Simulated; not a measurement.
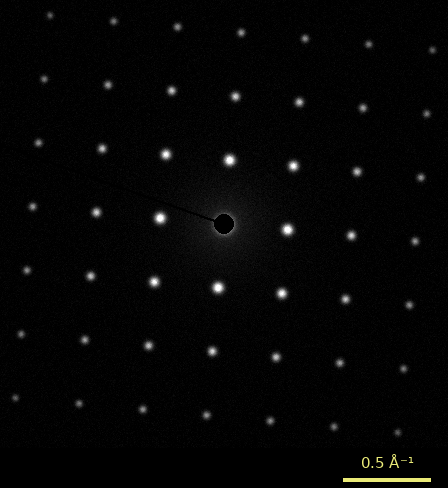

Simulated selected-area electron diffraction pattern (80 kV, kinematic approximation, thin crystal, B = 0.5 Å² for all atoms).

It belongs to In, space group Im-3m (No. 229), a = 3.82 Å. Structure: the end point of a relaxation with DFT, PBE, plane waves (420 eV) with PAW, scalar-relativistic; the starting structure was generated, so it need not be a known form of this composition.

Question: Determine the zone axis from the geometry of the pattern.

Answer: The spots form a square net with both shortest vectors at d = 2.70 Å, 90.0° apart. They index as 1 -1 0 and 1 1 0, so the zone axis is [001] (or an equivalent direction of <001>).

The PBE relaxation behind this needed 8.9 s on one thread of Intel Xeon Platinum 8259CL (Skylake/Cascade Lake). The host was shared, so the time is rough. The program was a development build.
